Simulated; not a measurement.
**ZrO2: molecular dynamics (part 3 of 3)**

The same run, continued: ZrO2 (Fm-3m, 24 atoms in the cell); DFT, PBE, plane waves, PAW, no spin polarisation; cutoff 420 eV, 2×2×2 k-mesh, Fermi–Dirac smearing of 0.02 eV. The structure was built on a prototype by a generator. The geometry comes from this level: r2SCAN. It belongs to a series of runs on one base structure; here: NVT, Nosé–Hoover thermostat at 200 K.

Geometry of the input (Å; fractional positions):
```
0.0000  5.0894  5.0894
5.0894  0.0000  5.0894
5.0894  5.0894  0.0000
Zr 0.0000  0.0000  0.0000
O  0.1250  0.1250  0.1250
O  0.3750  0.3750  0.3750
Zr 0.0000  -0.0000  0.5000
O  0.1250  0.1250  0.6250
O  0.3750  0.3750  0.8750
Zr 0.0000  0.5000  0.0000
O  0.1250  0.6250  0.1250
O  0.3750  0.8750  0.3750
Zr 0.0000  0.5000  0.5000
O  0.1250  0.6250  0.6250
O  0.3750  0.8750  0.8750
Zr 0.5000  0.0000  0.0000
O  0.6250  0.1250  0.1250
O  0.8750  0.3750  0.3750
Zr 0.5000  0.0000  0.5000
O  0.6250  0.1250  0.6250
O  0.8750  0.3750  0.8750
Zr 0.5000  0.5000  0.0000
O  0.6250  0.6250  0.1250
O  0.8750  0.8750  0.3750
Zr 0.5000  0.5000  0.5000
O  0.6250  0.6250  0.6250
O  0.8750  0.8750  0.8750
```

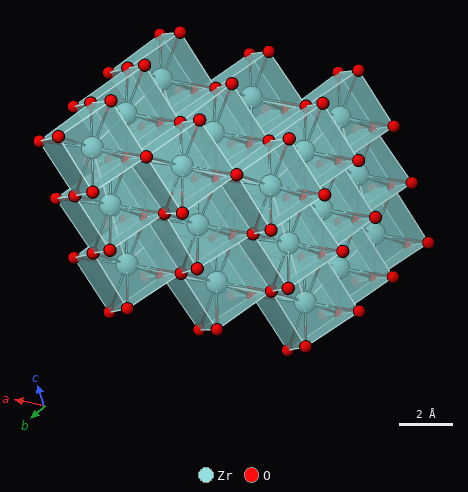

Figure 1. The geometry at step 15 of the log (polyhedral view of the cell of the calculation, seen at an oblique angle; polyhedra are completed across the faces of the cell).

Trajectory as extended XYZ, continued:
```
24
Lattice="0.0000 5.0894 5.0894 5.0894 0.0000 5.0894 5.0894 5.0894 0.0000" Properties=species:S:1:pos:R:3:forces:R:3 step=10 time_fs=15.0 energy=-42590.12499 temperature=72.0
Zr   -0.0007   -0.0088   -0.0031   -0.0182   0.0092  -0.0625
O     1.2913    1.2415    1.2120   -0.1319   0.2745   0.8723
O     3.7905    3.8879    3.8469    0.2354  -0.9192  -0.3359
Zr    2.5606    2.5499   -0.0274    0.2988  -0.6331   0.1915
O     3.8154    3.7874    1.2467   -0.1877  -0.0332   0.6599
O     6.3328    6.2968    3.8353    0.5716   0.5664  -0.3939
Zr    2.5308    0.0077    2.5622    0.4114   0.3657  -0.3252
O     3.8185    1.2520    3.8563   -0.0430   0.6097  -0.5754
O     6.2822    3.7584    6.3655    0.9838   0.7358  -0.5631
Zr    5.0897    2.5636    2.5488   -0.4830  -0.4298  -0.1869
O     6.3776    3.8068    3.7470   -0.2346  -0.3663   0.7394
O     8.9204    6.2757    6.3597   -0.4088   0.8268   0.1745
Zr    0.0143    2.5457    2.5158   -0.3042  -0.4800   0.4102
O     1.2589    3.8009    3.8279    0.2381  -0.5405  -0.3102
O     3.8031    6.3799    6.3500    0.1690  -0.3896   0.0956
Zr    2.5416    5.0959    2.5539    0.2251  -0.0075   0.2075
O     3.8650    6.3483    3.7797   -0.8543   0.3253   0.2115
O     6.3937    8.9195    6.3516   -0.5774  -0.2745   0.2019
Zr    2.5241    2.5751    5.1445    0.1937  -0.2835  -0.4997
O     3.7848    3.8041    6.3633    0.1894  -0.3237   0.3537
O     6.3654    6.3138    8.9123    0.1460   0.4974  -0.4931
Zr    5.1125    5.0818    5.0763   -0.6830   0.3398   0.0573
O     6.3226    6.3731    6.3540    0.4726  -0.0169   0.3028
O     8.9217    8.8813    8.9466   -0.2086   0.1472  -0.7321
24
Lattice="0.0000 5.0894 5.0894 5.0894 0.0000 5.0894 5.0894 5.0894 0.0000" Properties=species:S:1:pos:R:3:forces:R:3 step=11 time_fs=16.5 energy=-42590.11732 temperature=69.5
Zr   -0.0008   -0.0097   -0.0035   -0.0344   0.0243  -0.0756
O     1.2926    1.2401    1.2113   -0.1580   0.2743   0.8598
O     3.7890    3.8893    3.8476    0.2574  -0.9055  -0.3123
Zr    2.5625    2.5498   -0.0299    0.3000  -0.6598   0.2116
O     3.8139    3.7840    1.2484   -0.1680  -0.0043   0.6291
O     6.3335    6.2939    3.8345    0.5472   0.5492  -0.3744
Zr    2.5298    0.0089    2.5636    0.4435   0.3836  -0.3352
O     3.8183    1.2540    3.8566   -0.0244   0.5817  -0.5670
O     6.2802    3.7566    6.3626    0.9898   0.7641  -0.5711
Zr    5.0892    2.5650    2.5490   -0.5190  -0.4694  -0.1870
O     6.3778    3.8034    3.7442   -0.2347  -0.3406   0.7639
O     8.9191    6.2722    6.3608   -0.3848   0.8218   0.1431
Zr    0.0155    2.5453    2.5133   -0.3152  -0.4993   0.4240
O     1.2592    3.7956    3.8270    0.2207  -0.5048  -0.2976
O     3.8027    6.3798    6.3495    0.1775  -0.4295   0.0772
Zr    2.5416    5.0965    2.5551    0.2311  -0.0175   0.2018
O     3.8645    6.3490    3.7770   -0.8380   0.3194   0.2387
O     6.3937    8.9187    6.3520   -0.6075  -0.2366   0.1896
Zr    2.5222    2.5779    5.1496    0.2210  -0.3278  -0.5494
O     3.7825    3.8006    6.3657    0.2142  -0.3040   0.3384
O     6.3669    6.3123    8.9094    0.1187   0.4672  -0.4423
Zr    5.1141    5.0814    5.0751   -0.7106   0.3503   0.0667
O     6.3216    6.3742    6.3553    0.4718  -0.0292   0.2756
O     8.9218    8.8792    8.9459   -0.1981   0.1924  -0.7074
24
Lattice="0.0000 5.0894 5.0894 5.0894 0.0000 5.0894 5.0894 5.0894 0.0000" Properties=species:S:1:pos:R:3:forces:R:3 step=12 time_fs=18.0 energy=-42590.12256 temperature=71.3
Zr   -0.0008   -0.0106   -0.0038   -0.0540   0.0430  -0.0896
O     1.2937    1.2391    1.2119   -0.1855   0.2701   0.8276
O     3.7880    3.8894    3.8478    0.2779  -0.8701  -0.2792
Zr    2.5645    2.5496   -0.0325    0.2945  -0.6767   0.2315
O     3.8121    3.7805    1.2510   -0.1429   0.0287   0.5796
O     6.3350    6.2918    3.8333    0.5051   0.5182  -0.3425
Zr    2.5289    0.0101    2.5650    0.4723   0.3953  -0.3393
O     3.8179    1.2568    3.8562   -0.0025   0.5382  -0.5455
O     6.2794    3.7559    6.3590    0.9738   0.7781  -0.5625
Zr    5.0887    2.5664    2.5491   -0.5513  -0.5071  -0.1814
O     6.3777    3.7994    3.7425   -0.2287  -0.3024   0.7745
O     8.9173    6.2698    6.3621   -0.3485   0.7993   0.1021
Zr    0.0165    2.5448    2.5109   -0.3183  -0.5092   0.4284
O     1.2597    3.7897    3.8257    0.1964  -0.4520  -0.2774
O     3.8025    6.3790    6.3492    0.1837  -0.4670   0.0541
Zr    2.5415    5.0972    2.5563    0.2328  -0.0309   0.1890
O     3.8628    6.3501    3.7746   -0.8004   0.3064   0.2648
O     6.3928    8.9177    6.3525   -0.6279  -0.1878   0.1712
Zr    2.5203    2.5806    5.1545    0.2496  -0.3756  -0.5979
O     3.7804    3.7967    6.3687    0.2372  -0.2756   0.3132
O     6.3685    6.3114    8.9059    0.0840   0.4223  -0.3722
Zr    5.1156    5.0811    5.0738   -0.7273   0.3559   0.0761
O     6.3212    6.3753    6.3570    0.4618  -0.0423   0.2381
O     8.9217    8.8774    8.9443   -0.1820   0.2412  -0.6627
24
Lattice="0.0000 5.0894 5.0894 5.0894 0.0000 5.0894 5.0894 5.0894 0.0000" Properties=species:S:1:pos:R:3:forces:R:3 step=13 time_fs=19.5 energy=-42590.13881 temperature=76.9
Zr   -0.0009   -0.0115   -0.0042   -0.0767   0.0647  -0.1041
O     1.2945    1.2385    1.2136   -0.2134   0.2631   0.7769
O     3.7873    3.8884    3.8477    0.2962  -0.8141  -0.2379
Zr    2.5666    2.5491   -0.0349    0.2824  -0.6834   0.2513
O     3.8102    3.7771    1.2544   -0.1136   0.0643   0.5132
O     6.3372    6.2904    3.8316    0.4469   0.4748  -0.2991
Zr    2.5281    0.0114    2.5662    0.4976   0.4007  -0.3374
O     3.8176    1.2603    3.8551    0.0214   0.4809  -0.5121
O     6.2800    3.7563    6.3546    0.9368   0.7775  -0.5368
Zr    5.0880    2.5677    2.5493   -0.5793  -0.5426  -0.1701
O     6.3773    3.7951    3.7418   -0.2167  -0.2532   0.7707
O     8.9150    6.2684    6.3635   -0.3012   0.7606   0.0531
Zr    0.0175    2.5442    2.5086   -0.3134  -0.5098   0.4231
O     1.2606    3.7831    3.8240    0.1666  -0.3837  -0.2505
O     3.8026    6.3776    6.3490    0.1875  -0.5009   0.0269
Zr    2.5416    5.0978    2.5575    0.2302  -0.0480   0.1693
O     3.8600    6.3517    3.7725   -0.7427   0.2871   0.2889
O     6.3911    8.9163    6.3534   -0.6373  -0.1298   0.1471
Zr    2.5185    2.5833    5.1593    0.2791  -0.4261  -0.6443
O     3.7787    3.7924    6.3720    0.2573  -0.2395   0.2788
O     6.3703    6.3111    8.9019    0.0430   0.3643  -0.2850
Zr    5.1169    5.0808    5.0726   -0.7328   0.3563   0.0856
O     6.3214    6.3764    6.3591    0.4432  -0.0553   0.1917
O     8.9213    8.8759    8.9418   -0.1612   0.2922  -0.5992
24
Lattice="0.0000 5.0894 5.0894 5.0894 0.0000 5.0894 5.0894 5.0894 0.0000" Properties=species:S:1:pos:R:3:forces:R:3 step=14 time_fs=21.0 energy=-42590.16322 temperature=85.2
Zr   -0.0010   -0.0124   -0.0047   -0.1021   0.0891  -0.1189
O     1.2951    1.2382    1.2163   -0.2404   0.2543   0.7097
O     3.7870    3.8862    3.8473    0.3112  -0.7390  -0.1898
Zr    2.5687    2.5486   -0.0374    0.2637  -0.6797   0.2710
O     3.8081    3.7738    1.2585   -0.0814   0.1007   0.4324
O     6.3400    6.2896    3.8294    0.3745   0.4206  -0.2456
Zr    2.5275    0.0128    2.5674    0.5194   0.4000  -0.3297
O     3.8173    1.2645    3.8532    0.0460   0.4118  -0.4682
O     6.2819    3.7577    6.3495    0.8803   0.7628  -0.4943
Zr    5.0871    2.5688    2.5494   -0.6024  -0.5756  -0.1532
O     6.3765    3.7904    3.7421   -0.1992  -0.1950   0.7522
O     8.9122    6.2681    6.3650   -0.2447   0.7071  -0.0019
Zr    0.0185    2.5435    2.5064   -0.3011  -0.5012   0.4089
O     1.2616    3.7760    3.8219    0.1328  -0.3021  -0.2183
O     3.8029    6.3755    6.3487    0.1886  -0.5300  -0.0034
Zr    2.5416    5.0984    2.5588    0.2234  -0.0686   0.1429
O     3.8562    6.3536    3.7709   -0.6667   0.2622   0.3095
O     6.3886    8.9148    6.3544   -0.6348  -0.0645   0.1178
Zr    2.5168    2.5858    5.1640    0.3092  -0.4786  -0.6882
O     3.7773    3.7878    6.3757    0.2733  -0.1969   0.2359
O     6.3721    6.3113    8.8976   -0.0026   0.2954  -0.1838
Zr    5.1180    5.0807    5.0714   -0.7272   0.3512   0.0955
O     6.3223    6.3774    6.3613    0.4170  -0.0674   0.1383
O     8.9208    8.8749    8.9384   -0.1366   0.3435  -0.5190
24
Lattice="0.0000 5.0894 5.0894 5.0894 0.0000 5.0894 5.0894 5.0894 0.0000" Properties=species:S:1:pos:R:3:forces:R:3 step=15 time_fs=22.5 energy=-42590.19239 temperature=95.2
Zr   -0.0012   -0.0132   -0.0051   -0.1297   0.1154  -0.1337
O     1.2953    1.2382    1.2200   -0.2651   0.2448   0.6281
O     3.7871    3.8830    3.8466    0.3219  -0.6466  -0.1366
Zr    2.5709    2.5478   -0.0397    0.2385  -0.6655   0.2908
O     3.8059    3.7706    1.2632   -0.0475   0.1359   0.3401
O     6.3433    6.2893    3.8270    0.2908   0.3577  -0.1836
Zr    2.5269    0.0143    2.5685    0.5379   0.3932  -0.3167
O     3.8171    1.2692    3.8507    0.0694   0.3330  -0.4157
O     6.2849    3.7601    6.3437    0.8064   0.7348  -0.4355
Zr    5.0862    2.5698    2.5494   -0.6201  -0.6059  -0.1310
O     6.3755    3.7854    3.7435   -0.1769  -0.1304   0.7189
O     8.9092    6.2688    6.3666   -0.1811   0.6406  -0.0603
Zr    0.0193    2.5426    2.5043   -0.2822  -0.4839   0.3866
O     1.2629    3.7685    3.8196    0.0966  -0.2097  -0.1821
O     3.8034    6.3727    6.3485    0.1867  -0.5530  -0.0357
Zr    2.5418    5.0991    2.5602    0.2124  -0.0925   0.1103
O     3.8515    6.3559    3.7696   -0.5746   0.2329   0.3254
O     6.3852    8.9132    6.3556   -0.6194   0.0058   0.0839
Zr    2.5151    2.5883    5.1685    0.3392  -0.5318  -0.7287
O     3.7763    3.7829    6.3798    0.2842  -0.1491   0.1856
O     6.3740    6.3120    8.8929   -0.0513   0.2179  -0.0720
Zr    5.1190    5.0806    5.0702   -0.7108   0.3404   0.1062
O     6.3237    6.3783    6.3638    0.3841  -0.0772   0.0800
O     8.9200    8.8743    8.9344   -0.1094   0.3931  -0.4242
24
Lattice="0.0000 5.0894 5.0894 5.0894 0.0000 5.0894 5.0894 5.0894 0.0000" Properties=species:S:1:pos:R:3:forces:R:3 step=16 time_fs=24.0 energy=-42590.22274 temperature=105.6
Zr   -0.0013   -0.0140   -0.0056   -0.1588   0.1429  -0.1482
O     1.2952    1.2386    1.2246   -0.2861   0.2356   0.5349
O     3.7877    3.8790    3.8457    0.3273  -0.5393  -0.0799
Zr    2.5731    2.5469   -0.0420    0.2069  -0.6407   0.3108
O     3.8036    3.7675    1.2683   -0.0132   0.1681   0.2394
O     6.3470    6.2896    3.8243    0.1988   0.2885  -0.1149
Zr    2.5265    0.0160    2.5696    0.5532   0.3808  -0.2990
O     3.8170    1.2744    3.8476    0.0900   0.2472  -0.3566
O     6.2891    3.7636    6.3373    0.7182   0.6950  -0.3620
Zr    5.0850    2.5707    2.5494   -0.6316  -0.6332  -0.1042
O     6.3743    3.7803    3.7458   -0.1505  -0.0620   0.6709
O     8.9059    6.2703    6.3680   -0.1125   0.5632  -0.1197
Zr    0.0201    2.5416    2.5022   -0.2579  -0.4587   0.3579
O     1.2643    3.7607    3.8170    0.0596  -0.1091  -0.1432
O     3.8043    6.3692    6.3483    0.1816  -0.5685  -0.0687
Zr    2.5420    5.0996    2.5615    0.1974  -0.1195   0.0718
O     3.8461    6.3585    3.7689   -0.4688   0.2002   0.3352
O     6.3809    8.9117    6.3569   -0.5908   0.0788   0.0462
Zr    2.5135    2.5906    5.1728    0.3685  -0.5849  -0.7656
O     3.7757    3.7778    6.3841    0.2890  -0.0974   0.1289
O     6.3757    6.3129    8.8882   -0.1012   0.1343   0.0467
Zr    5.1197    5.0806    5.0690   -0.6842   0.3235   0.1179
O     6.3256    6.3790    6.3664    0.3457  -0.0839   0.0192
O     8.9191    8.8742    8.9297   -0.0806   0.4393  -0.3177
24
Lattice="0.0000 5.0894 5.0894 5.0894 0.0000 5.0894 5.0894 5.0894 0.0000" Properties=species:S:1:pos:R:3:forces:R:3 step=17 time_fs=25.5 energy=-42590.25094 temperature=115.4
Zr   -0.0015   -0.0148   -0.0061   -0.1889   0.1709  -0.1623
O     1.2947    1.2393    1.2299   -0.3021   0.2277   0.4326
O     3.7887    3.8742    3.8447    0.3265  -0.4197  -0.0216
Zr    2.5754    2.5458   -0.0442    0.1691  -0.6056   0.3312
O     3.8013    3.7647    1.2738    0.0203   0.1955   0.1336
O     6.3510    6.2902    3.8214    0.1016   0.2152  -0.0416
Zr    2.5262    0.0177    2.5705    0.5655   0.3632  -0.2770
O     3.8170    1.2799    3.8441    0.1063   0.1567  -0.2928
O     6.2942    3.7680    6.3303    0.6186   0.6449  -0.2755
Zr    5.0838    2.5714    2.5494   -0.6367  -0.6572  -0.0732
O     6.3728    3.7750    3.7491   -0.1210   0.0070   0.6086
O     8.9024    6.2726    6.3692   -0.0413   0.4767  -0.1774
Zr    0.0208    2.5406    2.5003   -0.2294  -0.4268   0.3245
O     1.2657    3.7527    3.8142    0.0236  -0.0035  -0.1032
O     3.8053    6.3648    6.3479    0.1731  -0.5755  -0.1013
Zr    2.5422    5.1002    2.5629    0.1786  -0.1492   0.0283
O     3.8399    6.3614    3.7685   -0.3521   0.1651   0.3376
O     6.3758    8.9102    6.3583   -0.5486   0.1520   0.0055
Zr    2.5120    2.5928    5.1770    0.3965  -0.6364  -0.7983
O     3.7754    3.7725    6.3886    0.2871  -0.0432   0.0672
O     6.3774    6.3139    8.8835   -0.1508   0.0474   0.1683
Zr    5.1204    5.0807    5.0678   -0.6480   0.3007   0.1307
O     6.3280    6.3797    6.3690    0.3030  -0.0862  -0.0416
O     8.9180    8.8747    8.9247   -0.0512   0.4802  -0.2023
24
Lattice="0.0000 5.0894 5.0894 5.0894 0.0000 5.0894 5.0894 5.0894 0.0000" Properties=species:S:1:pos:R:3:forces:R:3 step=18 time_fs=27.0 energy=-42590.27421 temperature=123.6
Zr   -0.0018   -0.0155   -0.0067   -0.2193   0.1988  -0.1760
O     1.2938    1.2403    1.2358   -0.3117   0.2216   0.3243
O     3.7902    3.8688    3.8437    0.3191  -0.2906   0.0366
Zr    2.5778    2.5446   -0.0463    0.1254  -0.5605   0.3521
O     3.7990    3.7622    1.2794    0.0519   0.2167   0.0263
O     6.3551    6.2912    3.8185    0.0024   0.1400   0.0342
Zr    2.5260    0.0194    2.5714    0.5748   0.3411  -0.2516
O     3.8171    1.2857    3.8401    0.1168   0.0643  -0.2267
O     6.3002    3.7732    6.3230    0.5112   0.5867  -0.1782
Zr    5.0823    2.5719    2.5494   -0.6346  -0.6777  -0.0390
O     6.3712    3.7698    3.7532   -0.0893   0.0738   0.5329
O     8.8989    6.2756    6.3703    0.0304   0.3835  -0.2311
Zr    0.0215    2.5394    2.4984   -0.1981  -0.3890   0.2881
O     1.2672    3.7448    3.8112   -0.0099   0.1043  -0.0631
O     3.8066    6.3597    6.3474    0.1611  -0.5729  -0.1319
Zr    2.5425    5.1007    2.5643    0.1564  -0.1810  -0.0195
O     3.8333    6.3646    3.7686   -0.2278   0.1288   0.3317
O     6.3700    8.9089    6.3596   -0.4931   0.2230  -0.0371
Zr    2.5106    2.5948    5.1810    0.4224  -0.6852  -0.8266
O     3.7756    3.7672    6.3932    0.2782   0.0120   0.0021
O     6.3788    6.3151    8.8790   -0.1982  -0.0404   0.2888
Zr    5.1208    5.0808    5.0667   -0.6033   0.2719   0.1448
O     6.3308    6.3803    6.3716    0.2571  -0.0833  -0.0999
O     8.9169    8.8759    8.9193   -0.0222   0.5142  -0.0812
24
Lattice="0.0000 5.0894 5.0894 5.0894 0.0000 5.0894 5.0894 5.0894 0.0000" Properties=species:S:1:pos:R:3:forces:R:3 step=19 time_fs=28.5 energy=-42590.29057 temperature=129.5
Zr   -0.0021   -0.0162   -0.0073   -0.2492   0.2260  -0.1891
O     1.2924    1.2416    1.2421   -0.3138   0.2179   0.2128
O     3.7921    3.8631    3.8427    0.3047  -0.1550   0.0930
Zr    2.5802    2.5433   -0.0484    0.0762  -0.5061   0.3736
O     3.7967    3.7600    1.2852    0.0809   0.2302  -0.0792
O     6.3592    6.2923    3.8156   -0.0954   0.0651   0.1104
Zr    2.5260    0.0213    2.5723    0.5812   0.3152  -0.2235
O     3.8174    1.2915    3.8358    0.1204  -0.0275  -0.1602
O     6.3069    3.7793    6.3155    0.3991   0.5223  -0.0728
Zr    5.0807    2.5723    2.5494   -0.6251  -0.6944  -0.0025
O     6.3695    3.7646    3.7580   -0.0563   0.1355   0.4447
O     8.8954    6.2790    6.3710    0.1005   0.2854  -0.2786
Zr    0.0221    2.5381    2.4966   -0.1655  -0.3465   0.2506
O     1.2687    3.7369    3.8082   -0.0397   0.2112  -0.0242
O     3.8081    6.3538    6.3467    0.1455  -0.5598  -0.1593
Zr    2.5428    5.1012    2.5656    0.1310  -0.2141  -0.0705
O     3.8264    6.3679    3.7692   -0.0988   0.0922   0.3165
O     6.3635    8.9079    6.3610   -0.4249   0.2895  -0.0806
Zr    2.5093    2.5967    5.1847    0.4455  -0.7299  -0.8504
O     3.7761    3.7619    6.3978    0.2620   0.0666  -0.0648
O     6.3800    6.3162    8.8750   -0.2418  -0.1265   0.4043
Zr    5.1211    5.0811    5.0656   -0.5512   0.2375   0.1602
O     6.3340    6.3807    6.3740    0.2092  -0.0743  -0.1531
O     8.9158    8.8777    8.9138    0.0055   0.5398   0.0425
24
Lattice="0.0000 5.0894 5.0894 5.0894 0.0000 5.0894 5.0894 5.0894 0.0000" Properties=species:S:1:pos:R:3:forces:R:3 step=20 time_fs=30.0 energy=-42590.29894 temperature=132.8
Zr   -0.0024   -0.0169   -0.0079   -0.2779   0.2518  -0.2017
O     1.2907    1.2433    1.2488   -0.3075   0.2170   0.1012
O     3.7944    3.8571    3.8419    0.2832  -0.0163   0.1460
Zr    2.5826    2.5418   -0.0504    0.0216  -0.4430   0.3959
O     3.7946    3.7580    1.2908    0.1064   0.2352  -0.1797
O     6.3632    6.2935    3.8129   -0.1891  -0.0074   0.1848
Zr    2.5261    0.0233    2.5731    0.5844   0.2860  -0.1935
O     3.8179    1.2974    3.8313    0.1161  -0.1161  -0.0954
O     6.3141    3.7861    6.3078    0.2858   0.4535   0.0383
Zr    5.0790    2.5726    2.5493   -0.6079  -0.7071   0.0354
O     6.3676    3.7596    3.7634   -0.0225   0.1894   0.3455
O     8.8920    6.2829    6.3713    0.1670   0.1848  -0.3181
Zr    0.0227    2.5367    2.4949   -0.1328  -0.3001   0.2139
O     1.2701    3.7293    3.8051   -0.0646   0.3142   0.0125
O     3.8099    6.3471    6.3458    0.1262  -0.5356  -0.1820
Zr    2.5432    5.1017    2.5670    0.1027  -0.2480  -0.1239
O     3.8193    6.3713    3.7702    0.0315   0.0565   0.2914
O     6.3564    8.9073    6.3622   -0.3452   0.3494  -0.1236
Zr    2.5081    2.5984    5.1883    0.4652  -0.7696  -0.8697
O     3.7770    3.7567    6.4023    0.2389   0.1194  -0.1315
O     6.3808    6.3171    8.8714   -0.2802  -0.2088   0.5114
Zr    5.1213    5.0813    5.0646   -0.4927   0.1978   0.1765
O     6.3375    6.3810    6.3763    0.1605  -0.0587  -0.1990
O     8.9147    8.8804    8.9084    0.0312   0.5558   0.1655
```

Results in brief:

| quantity | value |
| --- | --- |
| outcome | finished |
| mean temperature over the second half | 98 K |
| trajectory | 20 steps, 30 fs |
| ensemble | nvt_nose_hoover |
| temperature in the input | 200 K |
| time step | 1.5 fs |
| space group of the start (tolerance 0.01 Å) | Fm-3m (225) |
| electrons treated | 192 |
| potential energy (free energy of the electrons) (last step) | −42590.2989 eV |
| Fermi energy (last step) | 13.848 eV |
| largest force (length of the vector) (last step) | 1.251 eV/Å |
| hardware | 4 threads of Arm Neoverse V2, 112 GiB of memory available, shared host |
| wall time | 55 s (CPU time 3.4 min) |
| peak memory | 0.85 GiB |

Notes:

The k-point mesh may be coarse for a cell of this size, so the results may not be converged. So short a trajectory is not equilibrated. The mean temperature stays far from the 200 K of the thermostat over the second half: the run isn't equilibrated.
